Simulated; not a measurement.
## Run report: Al2GaN3, geometry relaxation (part 1 of 3)

Al2GaN3 (P3m1, 6 atoms in the cell), computed with DFT, PBE, plane waves, PAW, no spin polarisation.

The structure was built on a prototype by a generator; it need not be a known phase. Figures and captions count atoms from 1; the log counts them from 0 in places.

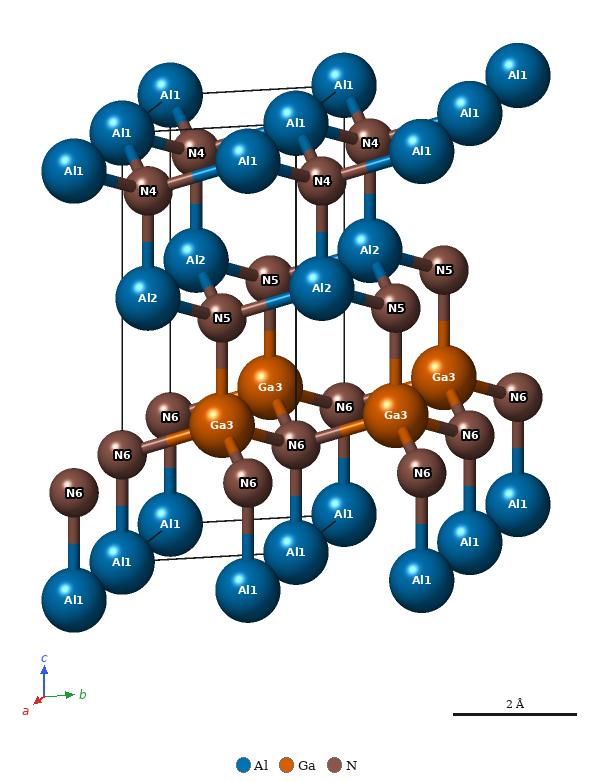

**Figure 1.** The input geometry (ball-and-stick view of the cell of the calculation, repeated 2 × 2 × 1, seen slightly off an axis; atoms are numbered from 1 in the order of the input). An atom can appear more than once, as a periodic image.

## The input
```yaml
crystal:
  lattice:
    - [2.9404219203, 0.0, 0.0]
    - [-1.4702109602, 2.5464800809, 0.0]
    - [0.0, 0.0, 7.2025333333]
  atoms:
    - { symbol: Al, position: [0.0, 0.0, 0.0] }
    - { symbol: Al, position: [0.6666666667, 0.3333333333, 0.6666666667] }
    - { symbol: Ga, position: [0.3333333333, 0.6666666667, 0.3333333333] }
    - { symbol: "N", position: [0.6666666667, 0.3333333333, 0.9166666667] }
    - { symbol: "N", position: [0.3333333333, 0.6666666667, 0.5833333333] }
    - { symbol: "N", position: [0.0, 0.0, 0.25] }
kpoints:
  mp_grid: { grid: [12, 12, 4] }
hamiltonian:
  xc: pbe
scf:
  occupations: { method: fermi_dirac, width: 0.02 }
relax:
  f_tol: 0.005
  cell: {}
```

Machine: 4 threads of Arm Neoverse V1, 24 GiB of memory available, shared host.

Launched with:
```bash
dft run input.yaml --threads 4 --pin off --max-ram 6451MiB --backend cpu --events-out ev --progress --plain --runs-dir out
```

## The program's output
```
Engine: dft, aarch64-unknown-linux-gnu
Pseudopotentials: kind: paw
Pseudopotential: Al, paw, valence charge 3, recommended cutoff 420 eV (normal), Al.paw
Pseudopotential: Ga, paw, valence charge 13, recommended cutoff 420 eV (normal), Ga.paw
Pseudopotential: N, paw, valence charge 5, recommended cutoff 420 eV (normal), N.paw
Functional definition: PBE
  parameter kappa = 0.804
  parameter beta = 0.06672455060314922
  exchange = pbe_x(kappa = kappa, mu = beta*pi^2/3)
  correlation = pbe_c(beta = beta)
Crystal: 6 atoms, lattice volume = 53.931 Å³
Basis set: ecut = 420 eV, 1033 PW (Γ), exchange–correlation on 40×40×100 points (8 copies of the dense FFT grid, shifted against one another)
Bands: 23, of which v1, the nominal top of the filled ones, is band 17 counted from 1 (16 counted from 0)
Symmetry: 6 space group operations
Space group: P3m1 (ITA 156), of the structure as read, at distance tolerance 3.8e-5 Å
k-points: 69 of 576 (time reversal used)
Non-local potential: Al, projectors of the file, l = 0: 2, l = 1: 2, l = 2: 1
Non-local potential: Ga, projectors of the file, l = 0: 2, l = 1: 2, l = 2: 3, l = 3: 1
Non-local potential: N, projectors of the file, l = 0: 2, l = 1: 2, l = 2: 1
PAW form: soft (Blöchl's): semilocal exchange-correlation on the pseudo side does not see the compensation charge
PAW one-centre angular grid: Al, 110 points (default); XC on 64 Gauss nodes
PAW one-centre angular grid: Ga, 590 points (default); XC on 64 Gauss nodes
PAW one-centre angular grid: N, 110 points (default); XC on 64 Gauss nodes
Initial density: superposition of atomic densities (neutral atoms: chi_scale 0, normalization atom), corrected by the library's trained network
Initial wavefunctions: pseudopotential atomic-orbital guess
Functional: x = pbe(κ = 0.804, μ = 0.2195149727645171), c = pbe(β = 0.06672455060314922)
SCF iter   1: F=—  HF=-6014.360437 eV  |F-HF|=—  |Δ(HF+E_count)|=         —  Δρ=3.31e-3  dr2=2.71e-2  ethr=1.77e-3  ⟨swp⟩=6.7  Hψ=8371  notcnv=0  defer=3
preconditioner: auto → none  [insulator: Δε(μ)=3.182 eV  Ē_g=16.556 eV  σ=0.020 eV  W_gap=1.00  n_scr=10 (ndim 8)  ℏωp=29.5 eV  f_vac=0.000  D(μ)=0.00/eV (n_scr^D=0)  ε∞_Penn≈4.2]
SCF iter   2: F=—  HF=-6014.353622 eV  |F-HF|=—  |Δ(HF+E_count)|=   6.82e-3  Δρ=1.76e-3  dr2=3.56e-3  ethr=7.97e-5  ⟨swp⟩=2.3  Hψ=2537  notcnv=0  defer=117
SCF iter   3: F=—  HF=-6014.352644 eV  |F-HF|=—  |Δ(HF+E_count)|=   9.78e-4  Δρ=6.90e-4  dr2=4.26e-4  ethr=1.05e-5  ⟨swp⟩=2.0  Hψ=2712  notcnv=0  defer=117
SCF iter   4: F=—  HF=-6014.352508 eV  |F-HF|=—  |Δ(HF+E_count)|=   1.36e-4  Δρ=2.93e-4  dr2=2.07e-5  ethr=1.25e-6  ⟨swp⟩=2.0  Hψ=2685  notcnv=0  defer=117
SCF iter   5: F=—  HF=-6014.352429 eV  |F-HF|=—  |Δ(HF+E_count)|=   7.92e-5  Δρ=6.41e-5  dr2=1.71e-6  ethr=6.09e-8  ⟨swp⟩=2.0  Hψ=2618  notcnv=0  defer=117
SCF iter   6: F=—  HF=-6014.352428 eV  |F-HF|=—  |Δ(HF+E_count)|=   4.38e-7  Δρ=1.89e-5  dr2=1.07e-7  ethr=5.03e-9  ⟨swp⟩=2.0  Hψ=2603  notcnv=0  defer=117
SCF iter   7: F=-6014.352428 eV  HF=-6014.352428 eV  |F-HF|=1.81e-9  |Δ(HF+E_count)|=   1.58e-9  Δρ=4.35e-6  dr2=4.38e-9  ethr=2.94e-10  ⟨swp⟩=4.0  Hψ=5338  notcnv=0
SCF 1 converged in 7 iterations: F = -6014.352428 eV  dr2 = 4.38e-9
  greatest PAW one-centre occupation: 0.996 electrons in one spin orbital (limit 2), on the Ga atom at site 2 (counted from 0), in its partial waves of l = 2
relax step   1: F+E_penalty+E_count = -6014.35242835 eV  Δ(F+E_penalty+E_count) = +0.000e0 eV  max|allowed force component| = 1.687e0 eV/Å  Δτ_max = 0.0000 Å  P = +58.229 GPa  Ω = 53.931 Å³  (7 SCF iters, dr2 threshold 1.00e-7 eV, accepted)
Crystal: 6 atoms, lattice volume = 59.291 Å³
Basis set: ecut = 420 eV, 1165 PW (Γ), exchange–correlation on 40×40×100 points (8 copies of the dense FFT grid, shifted against one another)
Initial density: handed on by an earlier stage of this run
Initial wavefunctions: those handed on with the density
iter 1 solved again at ethr=1.27e-3 eV; its pass at ethr=3.10e-3 eV (dr2=4.33e-1 eV) is discarded
SCF iter   1: F=—  HF=-6015.881423 eV  |F-HF|=—  |Δ(HF+E_count)|=         —  Δρ=2.61e-2  dr2=4.37e-1  ethr=1.27e-3  ⟨swp⟩=1.2  Hψ=9703  notcnv=0
preconditioner: auto → none  [insulator: Δε(μ)=2.685 eV  Ē_g=15.657 eV  σ=0.020 eV  W_gap=1.00  n_scr=10 (ndim 8)  ℏωp=28.1 eV  f_vac=0.000  D(μ)=0.00/eV (n_scr^D=0)  ε∞_Penn≈4.2]
SCF iter   2: F=—  HF=-6015.756154 eV  |F-HF|=—  |Δ(HF+E_count)|=   1.25e-1  Δρ=4.52e-3  dr2=1.37e-2  ethr=1.27e-3  ⟨swp⟩=2.0  Hψ=2610  notcnv=0
SCF iter   3: F=—  HF=-6015.753708 eV  |F-HF|=—  |Δ(HF+E_count)|=   2.45e-3  Δρ=1.69e-3  dr2=1.34e-3  ethr=4.04e-5  ⟨swp⟩=2.1  Hψ=2667  notcnv=0  defer=16
SCF iter   4: F=—  HF=-6015.753780 eV  |F-HF|=—  |Δ(HF+E_count)|=   7.22e-5  Δρ=5.50e-4  dr2=2.75e-4  ethr=3.93e-6  ⟨swp⟩=2.0  Hψ=2586  notcnv=0  defer=18
SCF iter   5: F=—  HF=-6015.753855 eV  |F-HF|=—  |Δ(HF+E_count)|=   7.50e-5  Δρ=6.89e-5  dr2=1.58e-6  ethr=8.10e-7  ⟨swp⟩=2.0  Hψ=2151  notcnv=0  defer=18
SCF iter   6: F=-6015.753856 eV  HF=-6015.753856 eV  |F-HF|=2.20e-7  |Δ(HF+E_count)|=   8.68e-7  Δρ=2.84e-5  dr2=2.37e-7  ethr=1.76e-9  ⟨swp⟩=5.0  Hψ=6324  notcnv=0
SCF 2 converged in 6 iterations: F = -6015.753856 eV  dr2 = 2.37e-7
relax step   2: F+E_penalty+E_count = -6015.75385610 eV  Δ(F+E_penalty+E_count) = -1.401e0 eV  max|allowed force component| = 5.845e-1 eV/Å  Δτ_max = 0.0312 Å  P = +24.909 GPa  Ω = 59.291 Å³  energy of the carried Pulay correction = -1.763e-2 eV  (6 SCF iters, dr2 threshold 6.00e-7 eV, accepted)
Crystal: 6 atoms, lattice volume = 64.067 Å³
Basis set: ecut = 420 eV, 1249 PW (Γ), exchange–correlation on 40×40×100 points (8 copies of the dense FFT grid, shifted against one another)
iter 1 solved again at ethr=7.30e-4 eV; its pass at ethr=3.10e-3 eV (dr2=2.48e-1 eV) is discarded
SCF iter   1: F=—  HF=-6016.245355 eV  |F-HF|=—  |Δ(HF+E_count)|=         —  Δρ=1.87e-2  dr2=2.51e-1  ethr=7.30e-4  ⟨swp⟩=1.3  Hψ=9692  notcnv=0
preconditioner: auto → none  [insulator: Δε(μ)=2.803 eV  Ē_g=15.076 eV  σ=0.020 eV  W_gap=1.00  n_scr=10 (ndim 8)  ℏωp=27.1 eV  f_vac=0.000  D(μ)=0.00/eV (n_scr^D=0)  ε∞_Penn≈4.2]
SCF iter   2: F=—  HF=-6016.175197 eV  |F-HF|=—  |Δ(HF+E_count)|=   7.02e-2  Δρ=3.31e-3  dr2=8.17e-3  ethr=7.30e-4  ⟨swp⟩=2.0  Hψ=2612  notcnv=0
SCF iter   3: F=—  HF=-6016.173652 eV  |F-HF|=—  |Δ(HF+E_count)|=   1.55e-3  Δρ=1.31e-3  dr2=7.86e-4  ethr=2.40e-5  ⟨swp⟩=2.0  Hψ=3107  notcnv=0
SCF iter   4: F=—  HF=-6016.173600 eV  |F-HF|=—  |Δ(HF+E_count)|=   5.25e-5  Δρ=5.21e-4  dr2=1.24e-4  ethr=2.31e-6  ⟨swp⟩=2.0  Hψ=3135  notcnv=0
SCF iter   5: F=—  HF=-6016.173655 eV  |F-HF|=—  |Δ(HF+E_count)|=   5.55e-5  Δρ=7.43e-5  dr2=3.87e-6  ethr=3.63e-7  ⟨swp⟩=2.6  Hψ=2938  notcnv=0
SCF iter   6: F=-6016.173656 eV  HF=-6016.173656 eV  |F-HF|=1.69e-8  |Δ(HF+E_count)|=   1.10e-6  Δρ=2.57e-5  dr2=2.83e-7  ethr=1.76e-9  ⟨swp⟩=5.0  Hψ=6354  notcnv=0
SCF 3 converged in 6 iterations: F = -6016.173656 eV  dr2 = 2.83e-7
  greatest PAW one-centre occupation: 0.995 electrons in one spin orbital (limit 2), on the Ga atom at site 2 (counted from 0), in its partial waves of l = 2
relax step   3: F+E_penalty+E_count = -6016.17365619 eV  Δ(F+E_penalty+E_count) = -4.198e-1 eV  max|allowed force component| = 1.594e-1 eV/Å  Δτ_max = 0.0137 Å  P = +4.772 GPa  Ω = 64.067 Å³  energy of the carried Pulay correction = -3.199e-2 eV  (6 SCF iters, dr2 threshold 6.00e-7 eV, accepted)
Crystal: 6 atoms, lattice volume = 65.315 Å³
Basis set: ecut = 420 eV, 1261 PW (Γ), exchange–correlation on 40×40×100 points (8 copies of the dense FFT grid, shifted against one another)
iter 1 solved again at ethr=4.04e-5 eV; its pass at ethr=3.10e-3 eV (dr2=1.37e-2 eV) is discarded
SCF iter   1: F=—  HF=-6016.195554 eV  |F-HF|=—  |Δ(HF+E_count)|=         —  Δρ=4.38e-3  dr2=1.40e-2  ethr=4.04e-5  ⟨swp⟩=2.5  Hψ=9763  notcnv=0
preconditioner: auto → none  [insulator: Δε(μ)=2.864 eV  Ē_g=14.984 eV  σ=0.020 eV  W_gap=1.00  n_scr=10 (ndim 8)  ℏωp=26.8 eV  f_vac=0.000  D(μ)=0.00/eV (n_scr^D=0)  ε∞_Penn≈4.2]
SCF iter   2: F=—  HF=-6016.191689 eV  |F-HF|=—  |Δ(HF+E_count)|=   3.86e-3  Δρ=8.06e-4  dr2=4.88e-4  ethr=4.04e-5  ⟨swp⟩=2.0  Hψ=2601  notcnv=0
SCF iter   3: F=—  HF=-6016.191693 eV  |F-HF|=—  |Δ(HF+E_count)|=   3.42e-6  Δρ=3.09e-4  dr2=5.20e-5  ethr=1.43e-6  ⟨swp⟩=2.1  Hψ=2540  notcnv=0
SCF iter   4: F=—  HF=-6016.191692 eV  |F-HF|=—  |Δ(HF+E_count)|=   3.95e-7  Δρ=1.36e-4  dr2=1.03e-5  ethr=1.53e-7  ⟨swp⟩=2.0  Hψ=2739  notcnv=0
iter 5 did not close the SCF: its close was put off for the readings that it lacked (scf_convergence_deferred on its scf_iter line)
SCF iter   5: F=-6016.191691 eV  HF=-6016.191691 eV  |F-HF|=1.10e-8  |Δ(HF+E_count)|=   1.65e-6  Δρ=1.75e-5  dr2=1.59e-7  ethr=3.02e-8  ⟨swp⟩=2.0  Hψ=2738  notcnv=0
SCF iter   6: F=-6016.191691 eV  HF=-6016.191691 eV  |F-HF|=4.17e-9  |Δ(HF+E_count)|=   5.49e-8  Δρ=6.60e-6  dr2=1.41e-8  ethr=4.67e-10  ⟨swp⟩=3.0  Hψ=6096  notcnv=0
SCF 4 converged in 6 iterations: F = -6016.191691 eV  dr2 = 1.41e-8
relax step   4: F+E_penalty+E_count = -6016.19169059 eV  Δ(F+E_penalty+E_count) = -1.803e-2 eV  max|allowed force component| = 5.251e-2 eV/Å  Δτ_max = 0.0042 Å  P = +0.557 GPa  Ω = 65.315 Å³  energy of the carried Pulay correction = -3.556e-2 eV  (6 SCF iters, dr2 threshold 6.00e-7 eV, accepted)
Crystal: 6 atoms, lattice volume = 65.487 Å³
iter 1 solved again at ethr=1.09e-6 eV; its pass at ethr=3.10e-3 eV (dr2=3.71e-4 eV) is discarded
SCF iter   1: F=—  HF=-6016.191637 eV  |F-HF|=—  |Δ(HF+E_count)|=         —  Δρ=6.97e-4  dr2=3.84e-4  ethr=1.09e-6  ⟨swp⟩=2.2  Hψ=8896  notcnv=0
preconditioner: auto → none  [insulator: Δε(μ)=2.877 eV  Ē_g=14.984 eV  σ=0.020 eV  W_gap=1.00  n_scr=10 (ndim 8)  ℏωp=26.8 eV  f_vac=0.000  D(μ)=0.00/eV (n_scr^D=0)  ε∞_Penn≈4.2]
SCF iter   2: F=—  HF=-6016.191599 eV  |F-HF|=—  |Δ(HF+E_count)|=   3.84e-5  Δρ=1.62e-4  dr2=1.65e-5  ethr=1.09e-6  ⟨swp⟩=2.0  Hψ=2183  notcnv=0
SCF iter   3: F=—  HF=-6016.191598 eV  |F-HF|=—  |Δ(HF+E_count)|=   1.24e-6  Δρ=6.66e-5  dr2=1.82e-6  ethr=4.87e-8  ⟨swp⟩=2.0  Hψ=2674  notcnv=0
iter 4 did not close the SCF: its close was put off for the readings that it lacked (scf_convergence_deferred on its scf_iter line)
SCF iter   4: F=-6016.191598 eV  HF=-6016.191598 eV  |F-HF|=5.30e-8  |Δ(HF+E_count)|=   2.17e-7  Δρ=2.68e-5  dr2=2.35e-7  ethr=5.36e-9  ⟨swp⟩=2.1  Hψ=2772  notcnv=0
iter 5 did not close the SCF: its close was put off for the readings that it lacked (scf_convergence_deferred on its scf_iter line)
SCF iter   5: F=-6016.191598 eV  HF=-6016.191598 eV  |F-HF|=1.54e-8  |Δ(HF+E_count)|=   1.15e-7  Δρ=4.84e-6  dr2=1.22e-8  ethr=6.91e-10  ⟨swp⟩=2.1  Hψ=2713  notcnv=0
SCF iter   6: F=-6016.191598 eV  HF=-6016.191598 eV  |F-HF|=1.27e-11  |Δ(HF+E_count)|=   3.24e-9  Δρ=1.69e-6  dr2=7.49e-10  ethr=3.59e-11  ⟨swp⟩=2.0  Hψ=5492  notcnv=0
SCF 5 converged in 6 iterations: F = -6016.191598 eV  dr2 = 7.49e-10
relax step   5: F+E_penalty+E_count = -6016.19159792 eV  Δ(F+E_penalty+E_count) = +9.267e-5 eV  max|allowed force component| = 2.412e-2 eV/Å  Δτ_max = 0.0030 Å  P = +0.012 GPa  Ω = 65.487 Å³  energy of the carried Pulay correction = -3.604e-2 eV  (6 SCF iters, dr2 threshold 6.00e-7 eV, accepted)
Crystal: 6 atoms, lattice volume = 65.491 Å³
iter 1 solved again at ethr=5.31e-8 eV; its pass at ethr=3.10e-3 eV (dr2=1.80e-5 eV) is discarded
```

The PBE relaxation behind this (6 atoms in its input) took 35 s on 4 threads of Arm Neoverse V1. The machine was shared, so the time is rough. The program was a development build.
